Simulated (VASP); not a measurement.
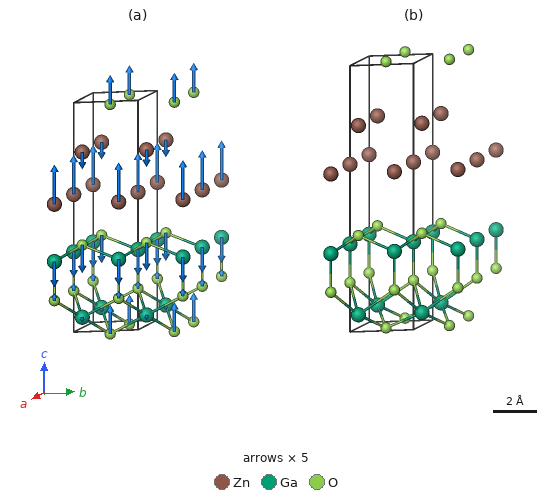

The structure of solid Zn₂Ga₂O₃ (a generated structure, set up in P3m1) before (left) and after (right) a relaxation, at one scale. The blue arrows give the displacements (the part carried along by the change of the cell is left out), 5 times their true length.

A ball-and-stick model of the cell of the calculation, repeated 2 × 2 × 1 with one cell outlined, seen slightly off an axis.

The run lets cell and atoms move.

The calculation used Kohn-Sham DFT of a periodic cell, PBE, VASP PAW PBE potentials, recommended in VASP.

Input file:
```
PREC = Normal ; ENCUT = 520
EDIFF = 1E-4 ; ISMEAR = 0
SIGMA = 0.15 ; LREAL = False
LASPH = True ; NELM = 60
ALGO = Fast ; ISIF = 3
LWAVE = False ; LCHARG = False
GGA = PE ; IBRION = 2
NSW = 24 ; EDIFFG = -0.08
```

Launched with:
```bash
cat potpaw_PBE.64/Zn/POTCAR potpaw_PBE.64/Ga_d/POTCAR potpaw_PBE.64/O/POTCAR > POTCAR
mpirun -np 1 vasp_std > vasp.out
```

**Describe what moved and what it gained.**

The energy falls by 151 meV per atom in 20 geometry steps. Largest force component: 2.5 eV/Å at the start, 0.056 eV/Å at the end. Pressure: 8.17 GPa at the start and 0.34 GPa at the end. A Zn atom moves most relative to the cell: 0.38 Å along +c. Largest moves by element: Zn 0.38 Å, O 0.28 Å, Ga 0.24 Å. The volume changes by +13.3 %, with a = b 3.080 → 3.044 Å (−1.2 %), c 10.850 → 12.590 Å (+16.0 %). Among the contacts that change: Ga–O 2.029 → 2.158 Å, Ga–O 2.029 → 1.933 Å, Ga–O 1.844 → 1.826 Å, Ga–O 1.876 → 1.881 Å. Among the angles between lasting bonds that change: O–Ga–O 180.0° → 169.2°, O–Ga–O 98.8° → 89.7°, Ga–O–Ga 98.8° → 89.7°. The space group stays P3m1 (No. 156). The volume changes by over a tenth within one run on a fixed set of plane waves, so the end point should be relaxed again from the new cell.

Limits of the set-up: without a dispersion correction the spacing of layers or molecules that only dispersion holds together is unreliable.

Time and hardware: the PBE cell relaxation behind this (7 atoms in its input) took 2.8 min on one MPI rank of Intel Xeon 6975P-C (Granite Rapids). The host was shared, so the time is rough.
